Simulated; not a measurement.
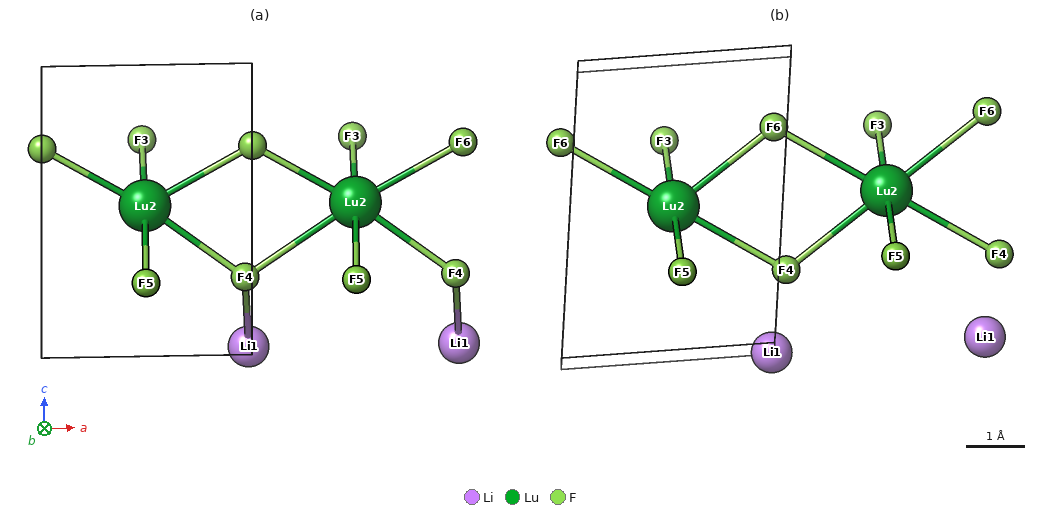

The structure of solid LiLuF₄ (built on the NaHoF4-123 type type) before (left) and after (right) a relaxation, at one scale.

The picture is a ball-and-stick view of the cell of the calculation, repeated 2 × 1 × 1 with one cell outlined, seen along the b axis.

Case: shaken.

Theory: DFT, PBEsol, plane waves, PAW. Set-up: plane-wave cutoff 420 eV; k-point mesh 6 × 6 × 4; occupations fermi dirac; smearing width 0.05 eV; no spin polarisation; cell and atoms relaxed; force threshold 0.01 eV/Å; at most 120 steps.

Q: Describe what moved and what it gained.

A: The energy falls by 0.644 eV per cell of the calculation in 15 accepted moves (20 points after the start). Largest force component: 2.1 eV/Å at the start, 0.00067 eV/Å at the end. The pressure goes from 8.95 to 0.00 GPa. The line search rejected the trial step at point 8 of the run, counted from 0. At 4 points the geometry stayed and the basis and grid were re-selected for the new cell (energy shift of 27.6 meV per cell of the calculation at most each time). The largest move relative to the cell is that of F5, 0.42 Å along [1 −2 0]. By element the largest moves are F 0.42 Å, Li 0.14 Å, Lu 0.07 Å. The volume changes by +2.6 %, with a 3.649 → 3.705 Å (+1.5 %), b 3.692 → 3.705 Å (+0.3 %), c 5.052 → 5.173 Å (+2.4 %), α 91.4° → 97.4°, β 89.0° → 82.6°, γ 90.3° → 90.8°. Some distances before and after: Li1–F6 2.386 → 1.978 Å, Li1–F4 2.210 → 2.617 Å, Li1–F3 2.285 → 1.980 Å, Li1–F3 (another image) 2.360 → 2.625 Å. Bond angles that change, for instance: Li1–F5–Lu2 101.4° → 121.6°, Li1–F4–Lu2 106.8° → 121.6°, F4–Li1–F5 66.1° → 79.7°. Within 0.06 Å the space group is P1 at the start and C2/m at the end; at a tighter tolerance it can be lower. The run took 10 min on 2 threads of Intel(R) Xeon(R) Processor @ 2.50GHz (Skylake/Cascade Lake), on a shared host, peak memory 0.47 GiB.
